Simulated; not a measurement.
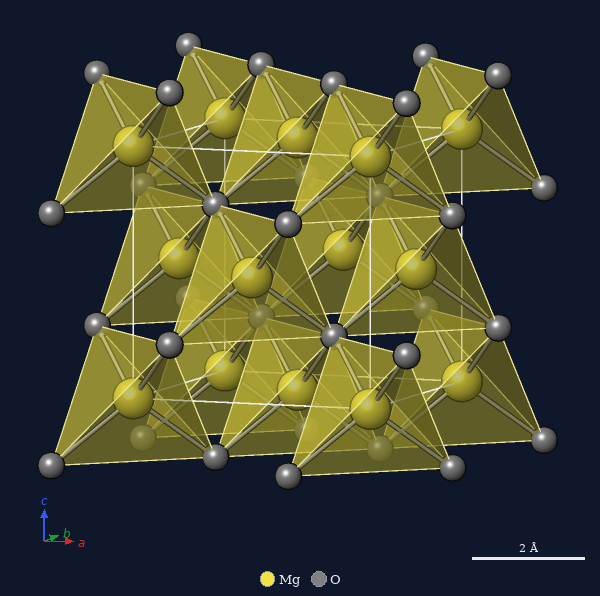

The starting point is crystalline MgO (built on the zincblende type) at its r2SCAN-relaxed geometry. A polyhedral model of the conventional cell (4 times the calculation's cell), seen slightly off an axis. Lengths and directions refer to the drawn axes.

These are results of DFT, PBE, plane waves, PAW, not measurements. Settings: plane-wave cutoff 420 eV; k-point mesh 10 × 10 × 10; occupations fermi dirac; smearing width 0.02 eV; no spin polarisation.

Change: The cell is strained by +2.0 % along a and none across it (volume +2.0 %). The atoms were relaxed with r2SCAN under that strain, and this is a single point on that geometry.

The input:
```yaml
crystal:
  lattice:
    - [0.0, 2.2820056627, 2.2820056627]
    - [2.327645776, 0.0, 2.2820056627]
    - [2.327645776, 2.2820056627, 0.0]
  atoms:
    - { symbol: Mg, position: [0.0, 0.0, 0.0] }
    - { symbol: O, position: [0.25, 0.25, 0.25] }
kpoints:
  mp_grid: { grid: [10, 10, 10] }
  band_path:
    path:
      - [0.0, 0.0, 0.0]
      - [-0.5, -0.5, 0.0]
      - [-0.375, -0.375, 0.25]
      - [-0.375, 0.0, 0.375]
      - [0.0, 0.0, 0.5]
      - [-0.5, -0.25, 0.25]
    npoints: 1
hamiltonian:
  xc: pbe
scf:
  occupations: { method: fermi_dirac, width: 0.02 }
  n_extra_bands: 4
output:
  forces: true
  stress: true
  eigenvalues: true
```

Question: Predict the response.

Answer: Near-neighbour distances before and after: Mg–O 1.976 → 1.990 Å. The space group (tolerance 0.01 Å) goes from F-43m (No. 216) to I-4m2 (No. 119). The energy falls by 3.4 meV per atom. Pressure: 3.9 GPa before, 1.4 GPa after. The principal stresses (compression positive) are 0.8 GPa along a and 1.7 GPa across it. All forces vanish by symmetry.

Drawn alike, the variant:

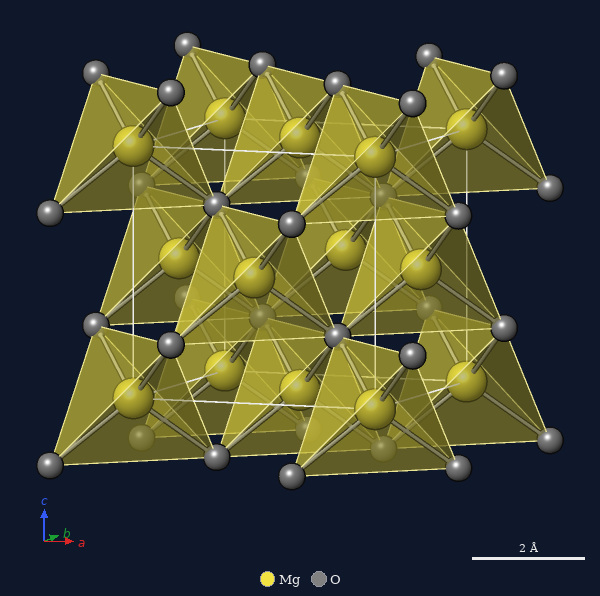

Cost: of two timed runs behind this (PBE single point; inputs of 2 atoms), the shorter took 1.1 s of wall time and the longer 2.1 s, on 2 threads (processor not recorded). The program was a development build.
